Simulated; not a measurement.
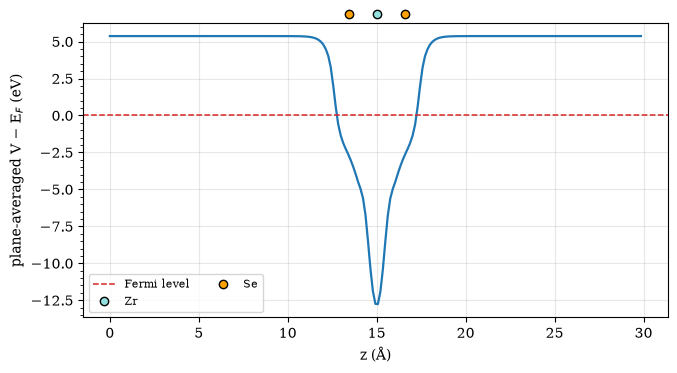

The picture shows: ZrSe2. Plane average of the electrostatic potential energy of an electron across the slab. Circles mark the heights of the atoms.

A structure generated by program, which may or may not match a known phase.

Computed with DFT PBE, scalar-relativistic, plane waves, PAW.

In a PAW calculation such maps are meaningful between the atoms, not at the nuclei.

```
CELL_PARAMETERS angstrom
3.79887 0.00000 0.00000
-1.89944 3.28992 0.00000
0.00000 0.00000 29.99200
ATOMIC_POSITIONS crystal
Zr 0.00000 0.00000 0.30008
Se 0.66667 0.33333 0.35284
Se 0.33333 0.66667 0.24732
```

### How far above the Fermi level of the calculation is the vacuum level?

5.4 eV. The slab has a gap, so the Fermi level lies inside it and this isn't a work function in the metallic sense.

### How thick is the slab, and how wide the vacuum?

The outermost nuclei are 3.2 Å apart, in 3 atomic planes; the empty part of the cell is 26.8 Å wide.

Run time: the PBE cell relaxation behind this (3 atoms in its input) took 69 s (wall time) on one thread of Arm Neoverse V2, with a peak memory of 0.62 GiB. The host was shared, and the program was a development build.
